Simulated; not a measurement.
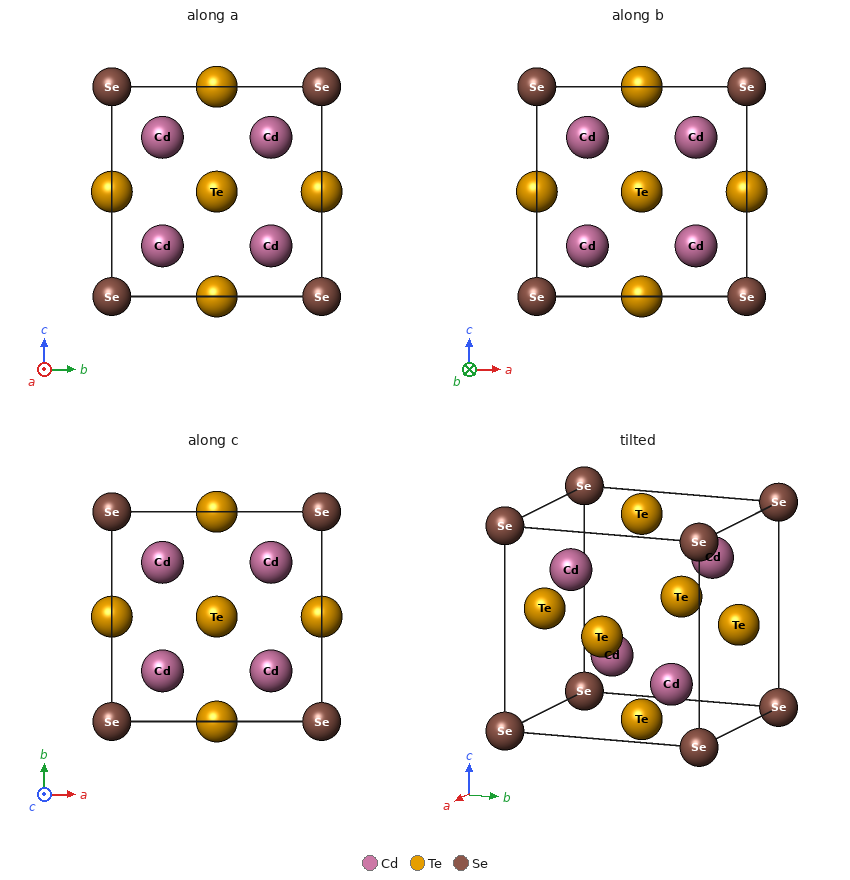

A spheres-only rendering, viewed along the a axis, along the b axis, along the c axis and slightly off an axis. Atoms at the boundary of the conventional unit cell (the box) are drawn once for each face, edge or corner they touch.

Lattice parameters: a = 6.515 Å, b = 6.515 Å, c = 6.515 Å, α = 90.00°, β = 90.00°, γ = 90.00°.

### Give the atomic positions as a table of Wyckoff sites, with free fractional coordinates to two decimals.

Space group P-43m (No. 215).
| atom | site | x | y | z |
| --- | --- | --- | --- | --- |
| Cd | 4e | 0.76 | 0.24 | 0.76 |
| Te | 3c | 0.00 | 0.50 | 0.50 |
| Se | 1a | 0.00 | 0.00 | 0.00 |

Its origin is a structure type filled with these elements by a generator (whether the compound takes this form wasn't checked). Earlier steps of the study, as a rule a relaxation of our own, may have changed the cell and positions, so they can lie some per cent off the listed ones. It went into a calculation with the program.

Timing: a run of the calculation behind this (8 atoms in its input, 3 SCF iterations) needed 18 s of wall time on 4 threads of Intel Xeon 6975P-C (Granite Rapids), with a peak memory of 1.6 GiB. The host was shared, and the program was a development build.
